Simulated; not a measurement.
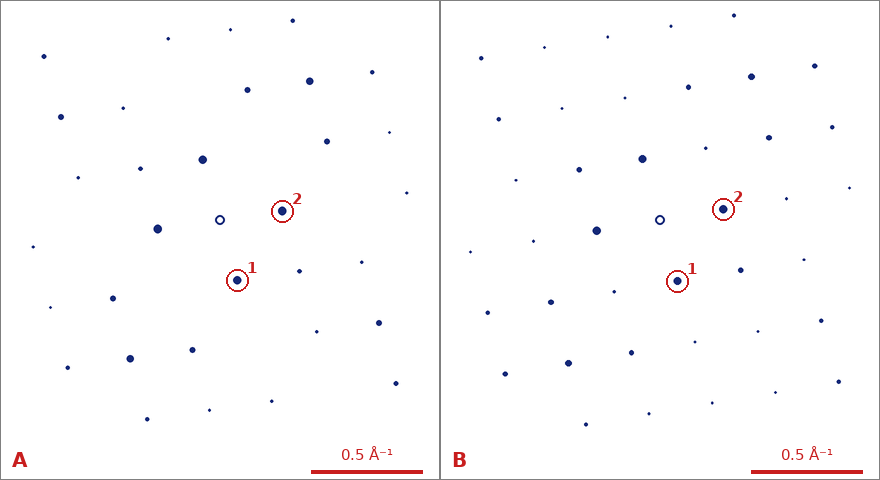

Kinematic electron diffraction patterns (200 kV, B = 0.5 Å², same scale) along [010] of the run's own cell, for the start and the end of one relaxation of TiO2 with DFT, PAW plane waves, r2scan+U. k mesh 5×5×7. The start is a generated model structure, and the relaxation ends in the nearest stationary point of its symmetry, not necessarily the ground state. Spot 1 is -1 0 0 and spot 2 is -1 0 1 in both.

Start structure:

```
CELL_PARAMETERS angstrom
-1.91361 1.89180 4.85087
1.77316 -1.87240 4.78734
1.89667 1.85546 -4.84316
ATOMIC_POSITIONS crystal
Ti 0.00426 0.02417 0.01348
Ti 0.76102 0.24450 0.53240
O 0.16941 0.18924 0.01284
O 0.96884 0.45105 0.56840
O 0.56075 0.06962 0.49926
O 0.83250 0.79003 0.95902
```

Which pattern belongs to the start structure, and which to the relaxed one?

Answer. B is the start: its cell gives d(1) = 3.497 Å, d(2) = 3.463 Å and an angle of 83.6°. A is the relaxed structure, with d(1) = 3.531 Å (+1.0 %), d(2) = 3.531 Å (+2.0 %) and 82.3°.

Name reflections whose intensity changes strongly on relaxation.

Answer. 0 0 1 fades out of sight; 2 0 -1 goes from 14 to 6 % of the strongest spot; 1 0 1 goes from 11 to 24 % of the strongest spot; 0 0 2 goes from 35 to 64 % of the strongest spot.

Summarise the relaxation behind the change.

Answer. The volume changed by +4.8 % to 11.57 Å³ an atom; with the mean shift removed, the atoms moved by up to 0.42 Å relative to the cell; the space group went from P1 (No. 1) to I4_1/amd (No. 141); the free energy fell by 1100 meV an atom. Relaxed cell: a = 5.518 Å, b = 5.518 Å, c = 5.518 Å, α = 139.79°, β = 139.78°, γ = 58.18°.

Timing: the run behind this (6 atoms in its input) took 14 min of wall time on 2 threads of AMD EPYC 7R43 (Zen 3), with a peak memory of 1.2 GiB. The command was `dft run input.yaml --threads 2 --pin off --max-ram 4096MiB --backend cpu --events-out ev --progress --plain --runs-dir out`. The host was shared, and the program was a development build.
